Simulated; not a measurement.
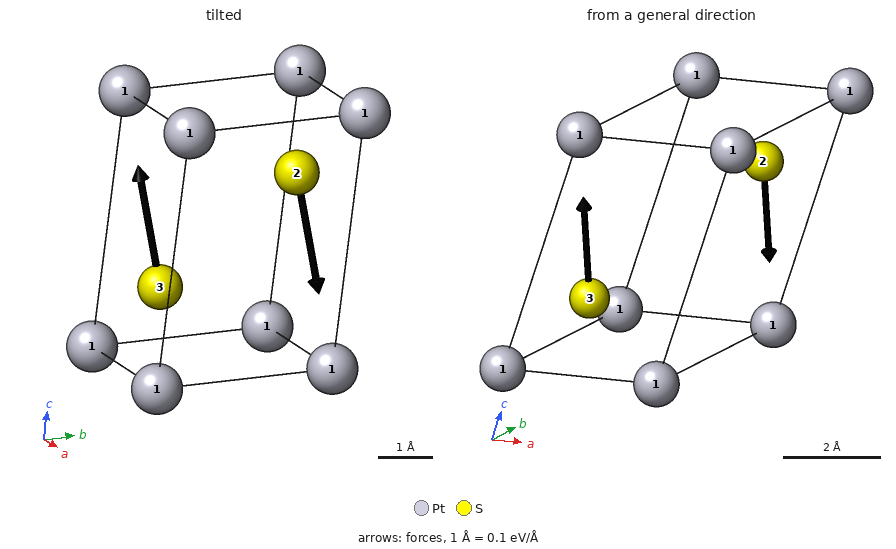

Spheres-only drawing of the structure, looking slightly off an axis and from a general direction. The edges of the cell (the run's own, in a reduced setting) are marked. The arrows are the computed forces on the atoms.

System: PtS2. Theory: DFT, PBE, plane waves, PAW. Numerical settings: wavefunction cutoff 420 eV, k-points about 0.28 Å⁻¹ apart, Fermi-Dirac smearing of 0.02 eV, no spin polarisation.

### Is this an equilibrium geometry?

No. The atoms still feel forces of up to about 0.2 eV/Å, far above a usual threshold of 0.01 to 0.03 eV/Å.

### Which atom is furthest from force balance?

S2 and S3, about 0.2 eV/Å.

Origin of the cell: a structure type filled with these elements by a generator (whether the compound takes this form wasn't checked). The cell was then strained or its atoms displaced on purpose. It was the input of a calculation with the program.

Run time: the PBE single point behind this (3 atoms in its input) took 0.94 s on 4 threads (processor not recorded). The program was a development build.
